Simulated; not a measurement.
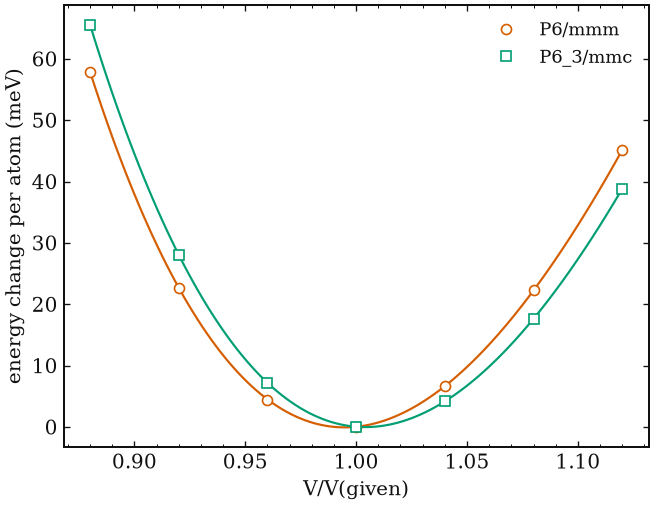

The picture above shows the energy change per atom against V/V(given), with one curve for each structure, for P. Each energy curve has its own zero, so the curves don't rank the structures.

Method: plane-wave DFT, scalar-relativistic PAW made under PBE with cores redone for the functional, no dispersion; the given relaxed cell is scaled uniformly, energy at zero smearing counts from the unscaled cell, pressure at the given Fermi-Dirac smearing is positive in compression. Level: BLYP, no spin polarisation.

- wave cutoff: 420 eV
- smearing width: 0.1 eV

Settings that differ: P6/mmm: k mesh 9×9×14; P6_3/mmc: k mesh 15×15×4; V(given) differs: P6/mmm 16.55 Å³/atom, P6_3/mmc 16.97 Å³/atom.

**Order the curves by fitted bulk modulus, smallest first.**

P6_3/mmc 65.4, P6/mmm 68.4 GPa.

Cost: 14 timed runs behind this (BLYP equation of state; inputs of 3 to 4 atoms) took 1.7 to 3.5 s of wall time each (median 2.7 s), on 2 threads (processor not recorded). The program was a development build.
